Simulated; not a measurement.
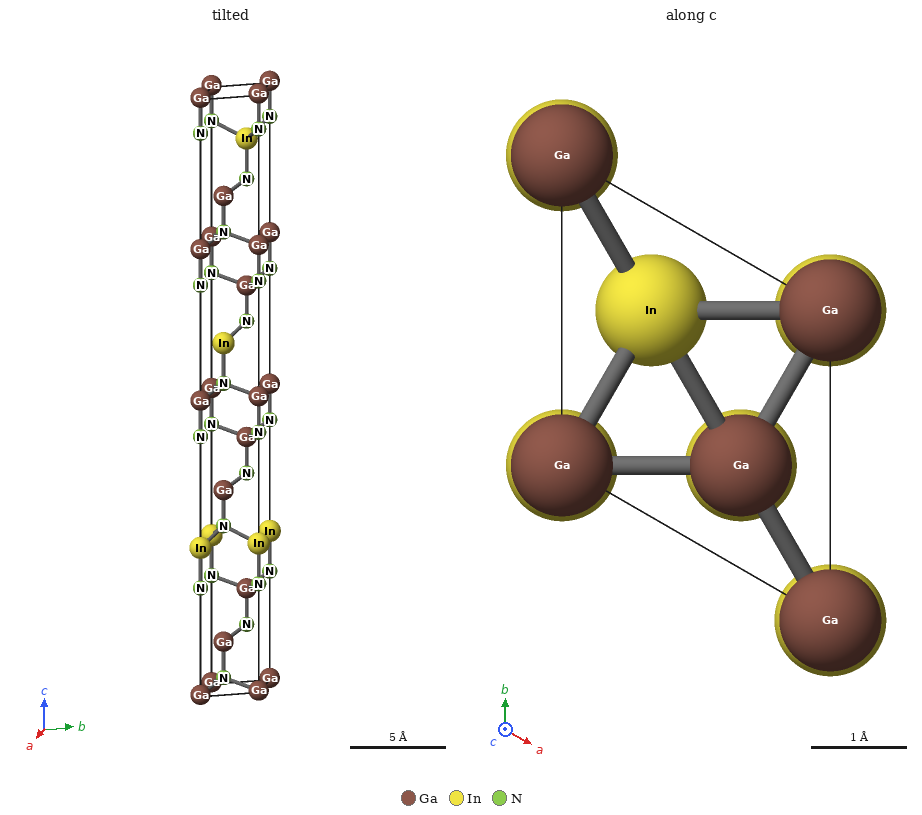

Ball-and-stick drawing of the structure, looking slightly off an axis and along the c axis. The parallelepiped is the conventional unit cell.

InGa3N4, space group R3m (No. 160), a = 3.263 Å, b = 3.263 Å, c = 32.238 Å, α = 90.00°, β = 90.00°, γ = 120.00°. The structure comes from a structure type filled with these elements by a generator (whether the compound takes this form wasn't checked). Earlier steps of the study, as a rule a relaxation of our own, may have changed the cell and positions, so they can lie some per cent off the listed ones. It went into a calculation with the program.

This one geometry was computed with an electronic-structure code (DFT, plane waves, PAW) at five levels of theory: PBE with spin-orbit coupling, PBE, r2SCAN, PBE0 and HSE06. It was relaxed beforehand with r2SCAN.

Which level gives the highest pressure at this volume, and what does that say about its equilibrium volume?

Highest: PBE with spin-orbit coupling (5.4 GPa) and PBE (5.5 GPa), which points to the largest equilibrium volume. Lowest, with the smallest volume: PBE0 (-0.7 GPa) and HSE06 (-0.5 GPa). Levels within 0.5 GPa of each other can't be told apart.

How does the band gap change with the level of theory?

PBE with spin-orbit coupling: a gap of 0.60 eV, direct; PBE: a gap of 0.61 eV, direct; r2SCAN: a gap of 0.94 eV, direct; HSE06: a gap of 1.71 eV, direct; PBE0: a gap of 2.38 eV, direct.

Collect the results in a table.

| level | cutoff (eV) | k-mesh of the run's cell | gap (eV) | pressure (GPa) |
| --- | --- | --- | --- | --- |
| PBE with spin-orbit coupling | 420 | 10×10×10 | 0.60 | 5.4 |
| PBE | 420 | 10×10×10 | 0.61 | 5.5 |
| r2SCAN | 500 | 10×10×10 | 0.94 | 0.0 |
| PBE0 | 420 | 6×6×6 | 2.38 | -0.7 |
| HSE06 | 420 | 6×6×6 | 1.71 | -0.5 |

Gaps are taken on the k-mesh, the band path or extra points of each run.

Timing: 5 timed runs behind this (inputs of 8 atoms) took 21 s to 6 min of wall time each (median 1.9 min), on 4 threads of Arm Neoverse V1. Of these: PBE band structure, 21 s; r2SCAN single point, 35 s; PBE0 single point, 5.7 min; HSE06 single point, 6 min. Launch command: `dft run input.yaml --threads 4 --pin off --max-ram 6451MiB --backend cpu --events-out ev --progress --plain --runs-dir out`. The times give a sense of scale, and aren't a controlled comparison. The hosts were shared, and the program was a development build.
